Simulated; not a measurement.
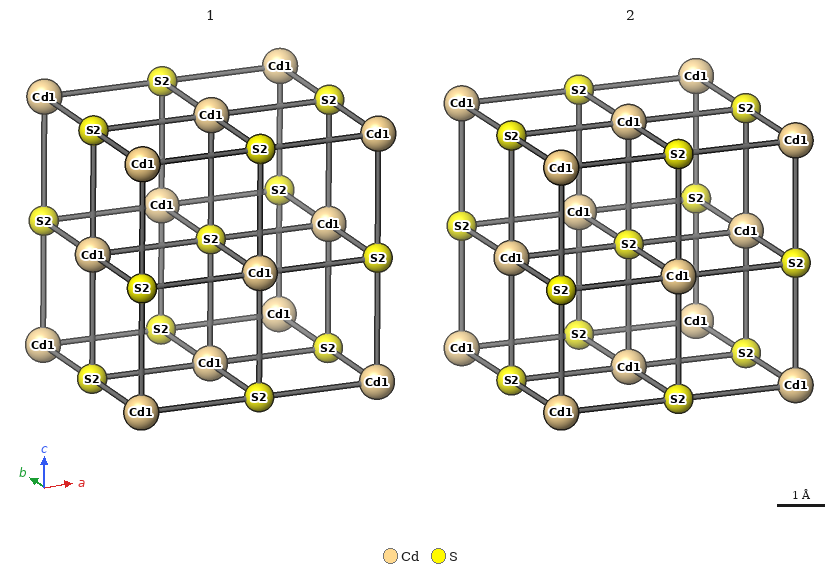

Two geometries of a crystal of CdS (built on the rocksalt type) at its r2SCAN-relaxed geometry: one is the relaxed structure, the other was perturbed away from it. A ball-and-stick model of the conventional cell (4 times the calculation's cell), seen slightly off an axis. Lengths and directions refer to the drawn axes.

These are results of DFT, r2SCAN, plane waves, PAW, not measurements. Set-up: plane-wave cutoff 500 eV; k-point mesh 8 × 8 × 8; occupations fixed; no spin polarisation.

### Which is the distorted one, and what does the distortion cost?

Structure 1 is the perturbed one. The cell is strained by +3.0 % along [1 1 1] and none across it (volume +3.0 %). The atoms were relaxed with r2SCAN under that strain, and this is a single point on that geometry. Near-neighbour distances before and after: Cd–S 2.727 → 2.754 Å. The space group (tolerance 0.01 Å) goes from Fm-3m (No. 225) to R-3m (No. 166). The energy rises by 7.3 meV per atom. Pressure: 0.0 GPa before, −2.3 GPa after. The principal stresses (compression positive) are −3.8 GPa along [1 1 1] and −1.5 GPa across it. All forces vanish by symmetry.

Time and hardware: of two timed runs behind this (r2SCAN single point; inputs of 2 atoms), the shorter needed 1.9 s of wall time and the longer 3.3 s, on 2 threads of Arm Neoverse V2. Launch command: `dft run input.yaml --threads 2 --pin off --max-ram 2211MiB --backend cpu --events-out ev --progress --plain --runs-dir out`. The hosts were shared with other jobs. The program was a development build.
